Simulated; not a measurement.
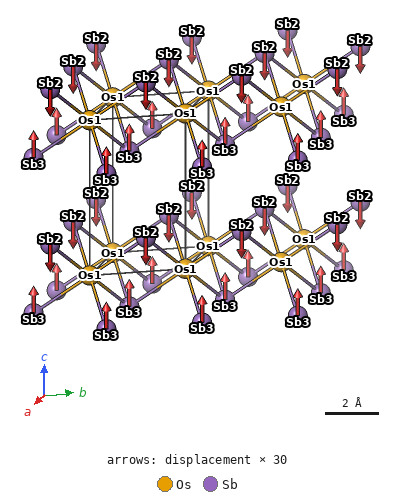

This is a relaxation of crystalline Sb₂Os (built on the CdI2 type). The starting structure is drawn; red arrows show the displacements (the part carried along by the change of the cell is left out), 30 times their true length.

A ball-and-stick model of the cell of the calculation, repeated 1 × 2 × 1 with one cell outlined, seen slightly off an axis.

Case: volume × 1.100.

The calculation used DFT PBE, scalar-relativistic, plane waves, PAW. Settings: plane-wave cutoff 420 eV; k-point mesh 10 × 10 × 6; occupations gaussian; smearing width 0.05 eV; no spin polarisation; cell relaxed at fixed volume; force threshold 0.01 eV/Å; at most 40 steps.

Q: Which element moves most?

A: Antimony: up to 0.036 Å, against 0.000 Å for osmium.

Q: Describe the change and its energy.

A: The largest moves relative to the cell, 0.036 Å, are those of Sb2 and Sb3. Sb3 goes along +c. Os stays in place. The drawn cell changes at constant volume: a = b 3.820 → 3.808 Å (−0.3 %), c 6.106 → 6.147 Å (+0.7 %). Among the contacts that change: Os1–Sb2 2.725 → 2.704 Å. The space group stays P-3m1 (No. 164). Over 2 accepted moves (4 points after the start) the energy falls by 11.3 meV per cell of the calculation. Largest force component: 0.3 eV/Å at the start, 0.0049 eV/Å at the end. The pressure goes from −5.46 to −3.77 GPa. The line search rejected the trial step at point 1 of the run, counted from 0. At 1 point the geometry stayed and the basis and grid were re-selected for the new cell (energy shift of less than 0.05 meV per cell of the calculation at most each time). The run took 24 s on 2 threads of Arm Neoverse V1, on a shared host, peak memory 0.45 GiB.
